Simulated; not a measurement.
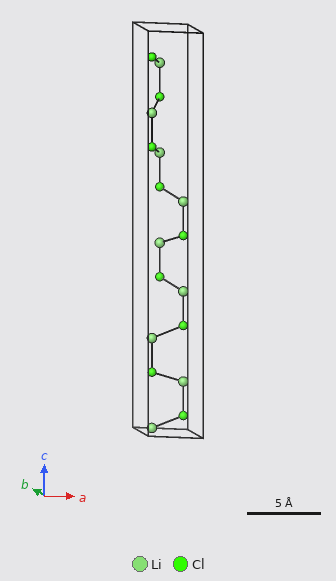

Phonons of crystalline LiCl (a generated structure), space group R3m (No. 160), at the zone centre. The picture is a ball-and-stick view of the conventional cell (3 times the calculation's cell), seen slightly off an axis. Lengths and directions refer to the drawn axes.

Computed with an electronic-structure code, DFT PBE, scalar-relativistic, plane waves, PAW. Settings: plane-wave cutoff 420 eV; k-point mesh 8 × 8 × 4; occupations fixed; no spin polarisation.

Frequencies are those without the non-analytic (LO–TO) term.

### Give the spectrum at this point.

The calculation's cell holds 6 atoms, so there are 15 optical modes, in 10 levels. The optical modes span 5E + 5A₁. No level is unstable.

```json
{"level": "1", "symmetry": "E", "frequency (cm⁻¹)": "63", "activity": "infrared- and Raman-active"}
{"level": "2", "symmetry": "E", "frequency (cm⁻¹)": "65", "activity": "infrared- and Raman-active"}
{"level": "3", "symmetry": "A₁", "frequency (cm⁻¹)": "154", "activity": "infrared- and Raman-active"}
{"level": "4", "symmetry": "A₁", "frequency (cm⁻¹)": "156", "activity": "infrared- and Raman-active"}
{"level": "5", "symmetry": "A₁", "frequency (cm⁻¹)": "295", "activity": "infrared- and Raman-active"}
{"level": "6", "symmetry": "E", "frequency (cm⁻¹)": "300", "activity": "infrared- and Raman-active"}
{"level": "7", "symmetry": "E", "frequency (cm⁻¹)": "304", "activity": "infrared- and Raman-active"}
{"level": "8", "symmetry": "E", "frequency (cm⁻¹)": "307", "activity": "infrared- and Raman-active"}
{"level": "9", "symmetry": "A₁", "frequency (cm⁻¹)": "378", "activity": "infrared- and Raman-active"}
{"level": "10", "symmetry": "A₁", "frequency (cm⁻¹)": "384", "activity": "infrared- and Raman-active"}
```

The modes drawn as arrows (one member of each degenerate set), 6 of the levels:

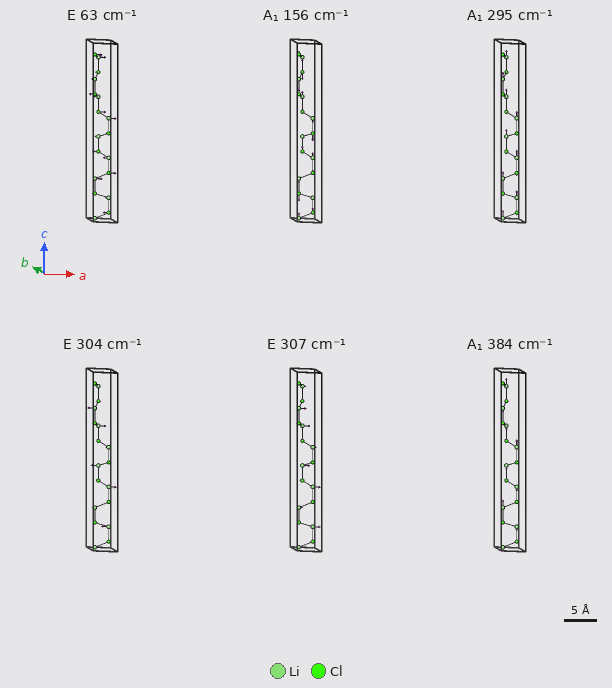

Cost: the PBE phonon run behind this took 31 min on one thread of Arm Neoverse V1, with a peak memory of 1.5 GiB. Launch command: `dft run input.yaml --threads 1 --pin off --max-ram 2560MiB --backend cpu --events-out ev --progress --plain --runs-dir out`. The host was shared, so the time is rough. The program was a development build.
